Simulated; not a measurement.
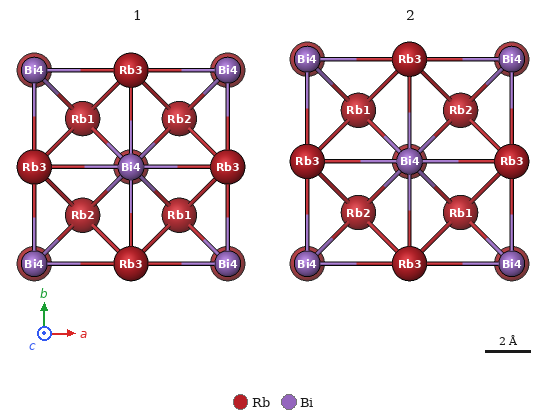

Two geometries of solid Rb3Bi (built on the cubic alkali pnictide (D0 type), drawn at one scale. One is the start of a relaxation, the other its converged end. A ball-and-stick model of the conventional cell (4 times the calculation's cell), seen along the c axis. Lengths and directions refer to the drawn axes.

All numbers below come from DFT, PBE, plane waves, PAW. Settings: plane-wave cutoff 420 eV; k-point mesh 6 × 6 × 6; occupations fermi dirac; smearing width 0.02 eV; no spin polarisation; cell and atoms relaxed; force threshold 0.005 eV/Å.

Q: Which one is relaxed?

A: Structure 2 is the relaxed one. The atoms keep their places relative to the cell (all moves are under 0.005 Å). The drawn cell changes as follows: a = b = c 8.662 → 9.154 Å (+5.7 %); the volume changes by +18.0 %. Among the contacts that change: Rb3–Bi4 4.331 → 4.577 Å, Rb1–Bi4 3.751 → 3.964 Å, Rb1–Rb3 3.751 → 3.964 Å. The space group stays Fm-3m (No. 225). After 3 accepted moves (4 points after the start) the energy has fallen by 0.173 eV per cell of the calculation. All forces vanish by symmetry, so only the cell relaxes. Pressure: 2.24 GPa at the start and −0.03 GPa at the end. The SCF was repeated once at an unchanged geometry on a basis and grid sized afresh for the cell, which shifted the energy by 0.9 meV per cell of the calculation at most. The run took 9.2 s on 2 threads of Arm Neoverse V1, on a shared host, peak memory 0.46 GiB.
